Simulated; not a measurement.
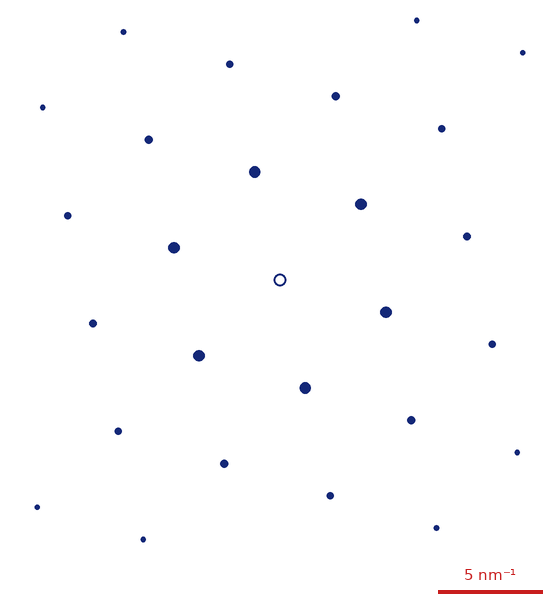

Kinematic zone-axis pattern, calculated for 120 keV electrons with B = 0.8 Å².

Phase: Na, space group Fm-3m (No. 225), a = 5.29 Å. Structure: the input geometry of an electronic-structure calculation (not necessarily at equilibrium); the starting structure was generated, so it need not be a known form of this composition.

| atom | site | symmetry | x | y | z |
| --- | --- | --- | --- | --- | --- |
| Na | 4a | m-3m | 0.0000 | 0.0000 | 0.0000 |

**Measure the pattern against the scale bar and name the zone.**

The spots form a hexagonal net with both shortest vectors at d = 1.87 Å, 60.0° apart. They index as -2 2 0 and -2 0 2, so the zone axis is [111] (or an equivalent direction of <111>).

**Which reflections of this zone are missing, and why?**

The lattice centring (F) removes all reflections that break h + k = 2n, h + l = 2n.

Time and hardware: the PBE single point with spin-orbit coupling behind this took 15 s of wall time on 4 threads (processor not recorded). The program was a development build.
